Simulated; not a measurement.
## InGa₃P₄: a failed or faulty run and its cure

System: InGa₃P₄ (P-4m2, 8 atoms in the cell).
Method of run 1: DFT, PBE, plane waves, PAW.

The structure was made by a generator, so it may or may not be a known phase. Text and figures count atoms from 1; the logs count them from 0 in places.

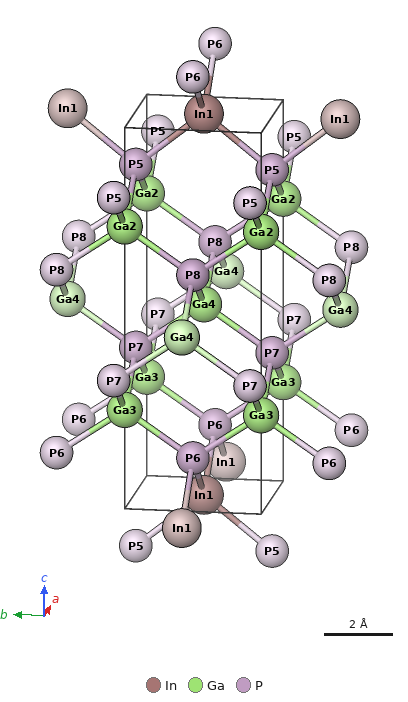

Fig. 1: The starting structure (ball-and-stick view of the cell of the calculation, seen at an oblique angle; neighbours outside the cell are drawn fainter; atoms are numbered from 1 in the order of the input). Near neighbours in the crystal (not all of them lie inside the picture): In has 4 P at 2.62 Å; Ga has 4 P at 2.47 to 2.48 Å; P has 2 Ga at 2.47 Å and 2 In at 2.62 Å; P has 4 Ga at 2.48 Å.

Input, run 1:
```yaml
crystal:
  lattice:
    - [4.0946715637, 0.0, 0.0]
    - [0.0, 4.0946715637, 0.0]
    - [0.0, 0.0, 11.6449810347]
  atoms:
    - { symbol: INx, position: [0.5, 0.5, 0.0] }
    - { symbol: Ga, position: [0.0, 0.0, 0.7406097314] }
    - { symbol: Ga, position: [0.0, 0.0, 0.2593902686] }
    - { symbol: Ga, position: [0.5, 0.5, 0.5] }
    - { symbol: P, position: [0.5, 0.0, 0.8597504195] }
    - { symbol: P, position: [0.0, 0.5, 0.1402495805] }
    - { symbol: P, position: [0.5, 0.0, 0.3797787563] }
    - { symbol: P, position: [0.0, 0.5, 0.6202212437] }
basis:
  ecutwfc: 420
kpoints:
  mp_grid: { grid: [8, 8, 4] }
hamiltonian:
  xc: pbe
scf:
  occupations: { method: gaussian, width: 0.02 }
  max_iter: 100
output:
  forces: true
  eigenvalues: true
  stress: true
relax:
  adjacent_minimum: "off"
  f_tol: 0.01
  max_steps: 30
  cell: { stress_tol: 0.1, fix: [volume] }
```

Launched with:
```bash
dft run input.yaml --threads 4 --pin off --max-ram 8192MiB --backend cpu --events-out ev --progress --plain --runs-dir out
```

Hardware: 4 threads of Arm Neoverse V2, 24 GiB of memory available, shared host.

Output (run 1):
```
Error: YAML parse error: error: line 7 column 17: `INx` is not an element symbol (H … Og, case-exact)
 --> <input>:7:17
  |
5 |     - [0.0, 0.0, 11.6449810347]
6 |   atoms:
7 |     - { symbol: INx, position: [0.5, 0.5, 0.0] }
  |                 ^ `INx` is not an element symbol (H … Og, case-exact)
8 |     - { symbol: Ga, position: [0.0, 0.0, 0.7406097314] }
9 |     - { symbol: Ga, position: [0.0, 0.0, 0.2593902686] }
  |
```

Question: What went wrong, and how is the input to be mended?

Answer: A setting was made wrong on purpose: an unknown element (`crystal.atoms[0].symbol`). The program refused the input: “YAML parse error: error: line 7 column 17: `INx` is not an element symbol (H … Og, case-exact) --> <input>:7:17 | 5 | - [0.0, 0.0, 11.6449810347] 6 | atoms: 7 | - { symbol: INx, position: [0.5, 0.5, 0.0] } | ^ `INx` is not an element symbol (H … Og, case-exact) 8 | - { symbol: Ga, position: [0.0, 0.0, 0.7406097314] } …”

A run of the same system that converges differs from this input as follows (lines with − go, lines with + come):
```diff
-    - { symbol: INx, position: [0.5, 0.5, 0.0] }
+    - { symbol: In, position: [0.5, 0.5, 0.0] }
-  max_iter: 100
```

Output, shortened to warnings, some set-up lines, iterations and results (run 2):
```
Basis set: ecut = 420 eV, 3815 PW (Γ), exchange–correlation on 60×60×160 points (8 copies of the dense FFT grid, shifted against one another)
Symmetry: 8 space group operations
k-points: 45 of 256 (time reversal used)
Initial density: superposition of atomic densities (neutral atoms: chi_scale 0, normalization atom), corrected by the library's trained network
[...]
SCF iter   1: F=—  HF=-19972.213383 eV  |F-HF|=—  |Δ(HF+E_count)|=         —  Δρ=1.43e-3  dr2=1.01e-2  ethr=1.77e-3  ⟨swp⟩=8.4  Hψ=8667  notcnv=0  defer=2
SCF iter   2: F=—  HF=-19972.206614 eV  |F-HF|=—  |Δ(HF+E_count)|=   6.77e-3  Δρ=9.63e-4  dr2=2.17e-3  ethr=1.41e-5  ⟨swp⟩=2.6  Hψ=4219  notcnv=0  defer=143
SCF iter   3: F=—  HF=-19972.206512 eV  |F-HF|=—  |Δ(HF+E_count)|=   1.01e-4  Δρ=4.26e-4  dr2=6.33e-4  ethr=3.02e-6  ⟨swp⟩=2.1  Hψ=3402  notcnv=0  defer=143
SCF iter   4: F=—  HF=-19972.206739 eV  |F-HF|=—  |Δ(HF+E_count)|=   2.27e-4  Δρ=1.76e-4  dr2=1.11e-4  ethr=8.79e-7  ⟨swp⟩=3.0  Hψ=3587  notcnv=0  defer=143
SCF iter   5: F=—  HF=-19972.206824 eV  |F-HF|=—  |Δ(HF+E_count)|=   8.51e-5  Δρ=8.34e-5  dr2=1.60e-5  ethr=1.54e-7  ⟨swp⟩=3.0  Hψ=3500  notcnv=0  defer=143
[... 15 lines ...]
SCF iter   4: F=—  HF=-19972.206909 eV  |F-HF|=—  |Δ(HF+E_count)|=   4.17e-9  Δρ=1.12e-6  dr2=1.70e-9  ethr=6.70e-12  ⟨swp⟩=2.0  Hψ=3600  notcnv=0
SCF iter   5: F=—  HF=-19972.206909 eV  |F-HF|=—  |Δ(HF+E_count)|=  6.55e-11  Δρ=7.34e-7  dr2=6.47e-10  ethr=2.36e-12  ⟨swp⟩=2.0  Hψ=2578  notcnv=0
SCF iter   6: F=-19972.206909 eV  HF=-19972.206909 eV  |F-HF|=1.86e-10  |Δ(HF+E_count)|=  1.86e-10  Δρ=3.57e-7  dr2=1.42e-10  ethr=1.00e-12  ⟨swp⟩=5.1  Hψ=7420  notcnv=0
SCF 3 converged in 6 iterations: F = -19972.206909 eV  dr2 = 1.42e-10
relax step   3: F+E_penalty+E_count = -19972.20690910 eV  Δ(F+E_penalty+E_count) = -6.126e-7 eV  max|allowed force component| = 9.015e-3 eV/Å  Δτ_max = 0.0000 Å  P = -5.461 …
basis re-selected at this cell: Δ(F+E_penalty+E_count) = -6.126e-7 eV, ΔP = +0.000 GPa vs the last step (what re-selecting the basis moved, of the pressure what is left beyond the Pulay correction that the steps carried, after the strain that the cell walked since its last selection, with what the …
SCF converged after 6 iterations
Free energy (F): -19972.206909 eV
Harris-Foulkes:  -19972.206909 eV  (|F-HF|=1.86e-10)
Internal energy: -19972.206909 eV  (E = F + TS)
E sigma→0 (E₀):  -19972.206909 eV
Fermi energy:    5.821578 eV
--- Per-component energies (eV) ---
  E_band       = -317.072573
  E_kinetic    = 857.484122
  E_local      = -8381.322490  (includes V_loc(G=0)·N_el)
  E_nonlocal   = 1777.438439
  E_hartree    = 3754.817924
  E_xc         = -661.374757
  E_vxc        = -506.867341  (∫ρ·V_xc dr)
  E_paw        = -12402.247299  (= ΣΔE_a)
  E_vpaw       = -1573.441919  (= ΣTr[D̂ρ^β])
  E_aug_tail   = -0.000337  (compensation charges beyond the density's cutoff)
  E_ewald      = -4917.002511
  E_smearing   = -0.000000  (= −TS)
  E_closure    = 0.000000  (closes the sum)
  Σ components = -19972.206909   (vs F -19972.206909, Δ=0.00e0)
--- Forces (eV/Å), atoms counted from 1 ---
  atom   1  In    -0.00000000     0.00000000    -0.00000000
  atom   2  Ga    -0.00000000     0.00000000    -0.00404742
  atom   3  Ga    -0.00000000     0.00000000     0.00404742
  atom   4  Ga    -0.00000000     0.00000000    -0.00000000
  atom   5  P      0.00000000    -0.00000000    -0.00901497
  atom   6  P      0.00000000    -0.00000000     0.00901497
  atom   7  P      0.00000000    -0.00000000    -0.00056608
  atom   8  P      0.00000000    -0.00000000     0.00056608
  max |Σ_I F_I| component: 3.94e-16 eV/Å
--- Stress (GPa, compression-positive) ---
       -5.463104       0.000000      -0.000000
        0.000000      -5.463104      -0.000000
       -0.000000      -0.000000      -5.456879
  P = ⅓ Tr σ = -5.4610 GPa (-54.610 kbar)
--- Relaxed structure (2 steps of the walk, 2 accepted, 1 SCFs on fresh bases) ---
  F+E_penalty+E_count = -19972.20690910 eV   max|allowed force component| = 9.015e-3 eV/Å   (the final SCF, on the basis selected at the relaxed cell)
  cell:  # Å, volume = 195.2437 Å³
    - [4.0954033003633725, 0.0, 1.6991977628051883e-35]
    - [0.0, 4.0954033003633725, 0.0]
[...]
```

The two runs side by side:

```csv
quantity,run 1,run 2
outcome,refused,converged
free energy per atom (eV),–,−2496.5259
gap on the mesh (eV),–,0.46
pressure (GPa),–,−5.46
volume per atom (Å³),–,24.41
largest force (eV/Å),–,0.009
SCF iterations,–,19
irreducible k-points,–,45
```

Notes on run 2: The cell is under a tension of 5.5 GPa at this level, so it is not at its volume of zero pressure.
